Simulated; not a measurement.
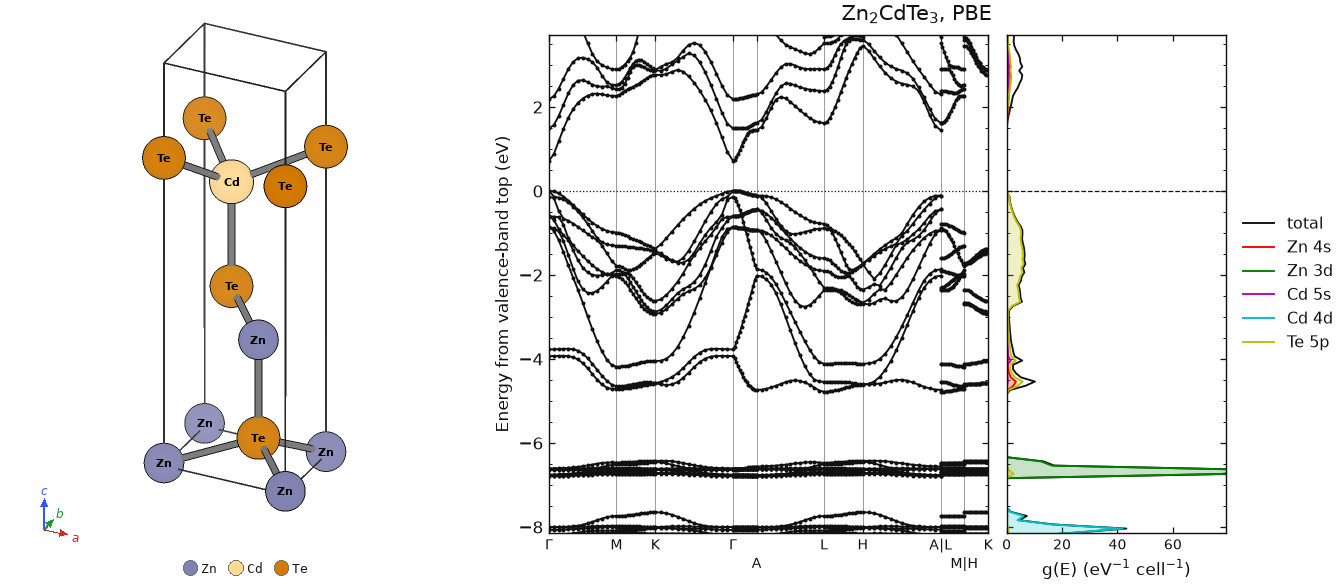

Band structure and density of states, beside the structure. Energies are counted from the top of the valence band. The partial curves are projected on Löwdin-orthogonalised atomic shells; they sum to less than the total at higher energies, where shells without a projector contribute.

System: Zn2CdTe3, space group P3m1 (No. 156), 6 atoms in the cell.

```
Zn Cd Te
1.0
     4.46729    0.00000    0.00000
    -2.23365    3.86879    0.00000
     0.00000    0.00000   11.00101
Zn Cd Te
2 1 3
Direct
  0.00000 0.00000 0.00727
  0.66667 0.33333 0.32716
  0.33333 0.66667 0.66307
  0.00000 0.00000 0.76450
  0.33333 0.66667 0.40423
  0.66667 0.33333 0.08377
```

Computed with an electronic-structure code: DFT PBE, scalar-relativistic, plane waves, PAW, no spin polarisation, 6×6×4 k mesh, 420 eV cutoff.

Read off the fundamental gap and say whether it is direct.

The material is gapped. The gap along this path is 0.71 eV and direct: both edges lie at Γ.

Which states form the top of the valence band?

By projected weight, the top eV of the valence band is Te 5p almost alone.

How much do the top valence band and the lowest conduction band disperse along the path?

The top valence band spans 1.7 eV and the lowest conduction band 2.7 eV.

How wide is the upper valence band?

The upper group of valence states starts about 4.7 eV under the valence-band top, with a gap beneath it; it holds about 18 electrons a cell.

How many bands meet at the valence-band top?

Two bands meet at the valence-band top at Γ: it is doubly degenerate (spin aside). The next level lies only 0.14 eV lower.

The structure is an invented one, so it need not be a known or stable phase. Spin-orbit coupling is left out, which matters for Te.

Run time: the PBE single point behind this (6 atoms in its input) took 3.4 min of wall time on one thread of Arm Neoverse V2, with a peak memory of 0.98 GiB. Command: `dft run input.yaml --threads 1 --pin off --max-ram 2560MiB --backend cpu --events-out ev --progress --plain --runs-dir out`. The host was shared with other jobs. The program was a development build.
